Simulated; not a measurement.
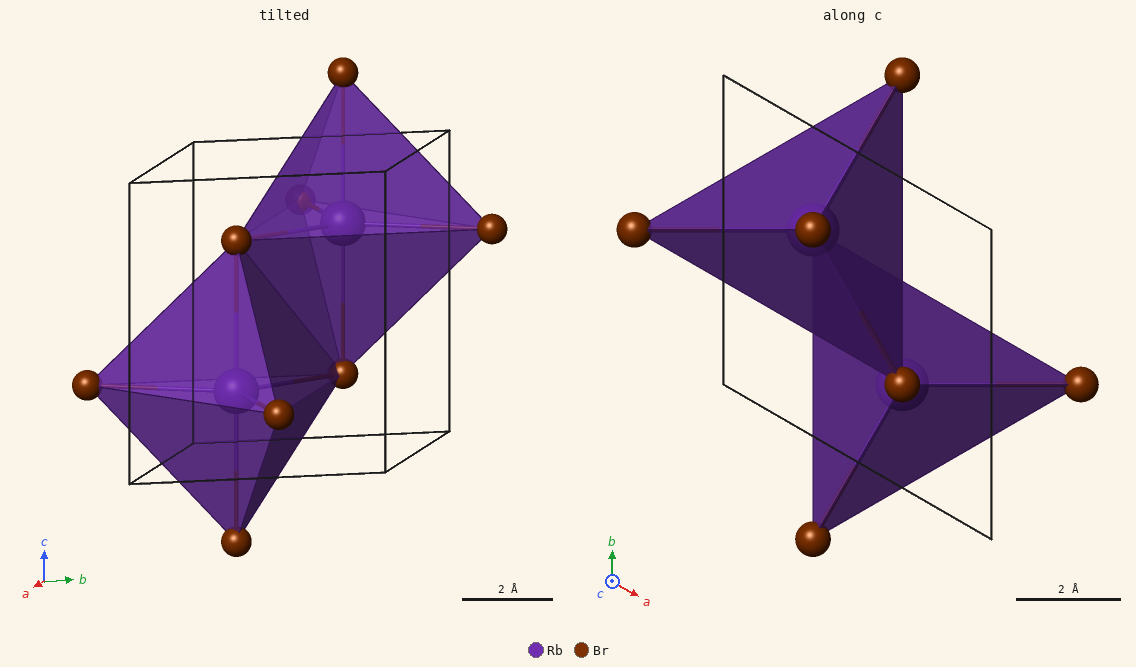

The crystal in a polyhedral representation, seen slightly off an axis and along the c axis. The conventional unit cell is drawn as a box. Some atoms of the next cells are drawn as well.

RbBr, space group P6_3/mmc (No. 194), a = 5.978 Å, b = 5.978 Å, c = 6.850 Å, α = 90.00°, β = 90.00°, γ = 120.00°. Starting structure: a structure type filled with these elements by a generator (whether the compound takes this form wasn't checked). The cell was then strained or its atoms displaced on purpose. It was run through an electronic-structure code as a DFT input.

This one geometry was computed with an electronic-structure code (DFT, plane waves, PAW) at three levels of theory: HSE06, PBE and r2SCAN. It was relaxed with r2SCAN and then strained.

**How does the band gap change with the level of theory?**

PBE: a gap of 4.02 eV, direct; r2SCAN: a gap of 4.61 eV, direct; HSE06: a gap of 5.12 eV, direct.

**Collect the results in a table.**

| level | cutoff (eV) | k-mesh of the run's cell | gap (eV) | pressure (GPa) |
| --- | --- | --- | --- | --- |
| HSE06 | 420 | 6×6×4 | 5.12 | -0.1 |
| PBE | 420 | 6×6×4 | 4.02 | 0.1 |
| r2SCAN | 500 | 6×6×4 | 4.61 | -0.2 |

Gaps are taken on the k-mesh, the band path or extra points of each run.

Wall times with 4 atoms in the input: PBE single point, 2.3 s; r2SCAN single point, 5.2 s; HSE06 single point, 2.8 min. They ran on 4 threads of AMD EPYC 7R43 (Zen 3). The times give a sense of scale, and aren't a controlled comparison. The hosts were shared, so the times are rough. The program was a development build.
